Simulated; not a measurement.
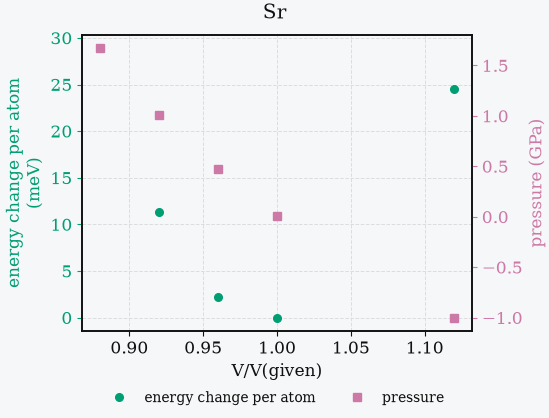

Plotted: energy change per atom and pressure against V/V(given) for Sr, space group Im-3m (No. 229).

Cell as given: a = 4.201 Å, b = 4.201 Å, c = 4.201 Å, α = 109.47°, β = 109.47°, γ = 109.47°; 1 atom.

Computed with an electronic-structure code: plane-wave DFT, scalar-relativistic PAW made under PBE with cores redone for the functional, no dispersion; the given relaxed cell is scaled uniformly, energy at zero smearing counts from the unscaled cell, pressure at the given Fermi-Dirac smearing is positive in compression. Level: revPBE, no spin polarisation.

- wave cutoff: 420 eV
- smearing width: 0.1 eV
- k mesh: 10×10×10

V(given) is 57.07 Å³/atom.

The points at V/V(given) 1.04 and 1.08 are left out of the plot. What values does the calculation give there?

```tsv
V/V(given)	energy change per atom (meV)	pressure (GPa)
1.04	3.54	-0.38
1.08	11.93	-0.71
```

Timing: 7 timed runs behind this (revPBE equation of state) took 0.57 to 0.91 s of wall time each (median 0.63 s), on 2 threads (processor not recorded). The program was a development build.
